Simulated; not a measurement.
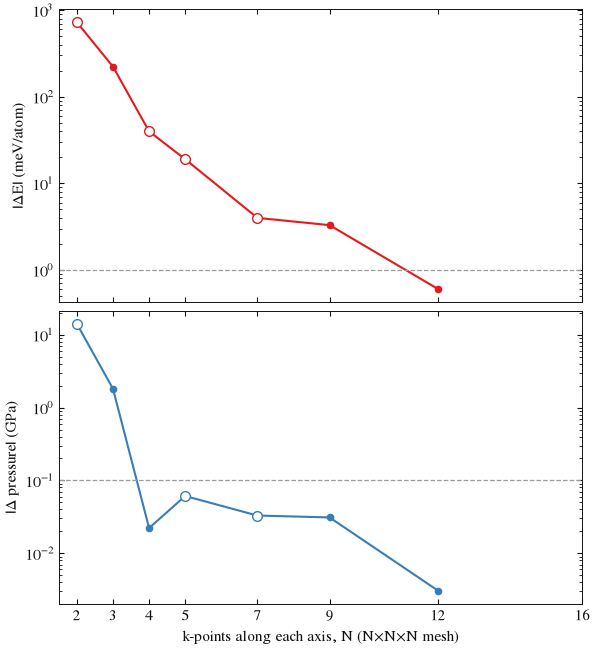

Convergence test: the k-point mesh is varied and all else is held.
System: Yb (Fm-3m, 1 atom in the cell).
Method: DFT, LDA (PW92), plane waves (420 eV) with PAW, scalar-relativistic; Fermi–Dirac smearing of 0.1 eV.
ΔE is the free energy less its value at the densest setting, 16×16×16.
Dashed lines or grey bands mark the tolerance: 1 meV/atom and 0.1 GPa.
On logarithmic panels, open markers lie below the reference value and filled ones above.

From which setting is the free energy converged to 1 meV/atom?

The free energy is within 1 meV/atom of the densest setting's value from 12×12×12 on. It is off by 730 meV/atom at 2×2×2, 19 meV/atom at 5×5×5 and 3.3 meV/atom at 9×9×9.

How does the pressure behave (tolerance 0.1 GPa)?

The pressure is within 0.1 GPa of the densest setting's value from 4×4×4 on. It is off by 14 GPa at 2×2×2 and 1.8 GPa at 3×3×3.

Cost: 8 timed runs behind this needed 0.37 to 1.7 s of wall time each (median 0.44 s), on 2 threads of Arm Neoverse V2. The hosts were shared, so the times are rough. The program was a development build.
